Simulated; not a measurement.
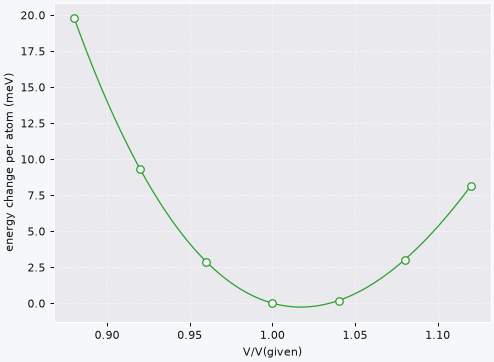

The picture above shows the energy change per atom against V/V(given).

Computed with an electronic-structure code: plane-wave DFT, scalar-relativistic PAW made under PBE with cores redone for the functional, no dispersion; the given relaxed cell is scaled uniformly, energy at zero smearing counts from the unscaled cell, pressure at the given Fermi-Dirac smearing is positive in compression. Level: PBE, no spin polarisation.

Question: For which of these solids was it computed?
A. Sn, Fd-3m (No. 227), 36.9 Å³/atom
B. Be, Fm-3m (No. 225), 7.9 Å³/atom
C. Sr, Fd-3m (No. 227), 110.4 Å³/atom

Answer: C, Sr: energy change per atom from 0.00 meV to 19.81 meV, V0 112.3 Å³/atom, B0 2.65 GPa. The others give: Sn, energy change per atom from 0.00 meV to 74.18 meV, V0 36.83 Å³/atom, B0 35.9 GPa; Be, energy change per atom from 0.00 meV to 50.53 meV, V0 7.87 Å³/atom, B0 120 GPa.

Run times: 21 timed runs behind this (PBE equation of state) needed 3.3 to 18 s of wall time each (median 10 s), on one thread (processor not recorded). The program was a development build.
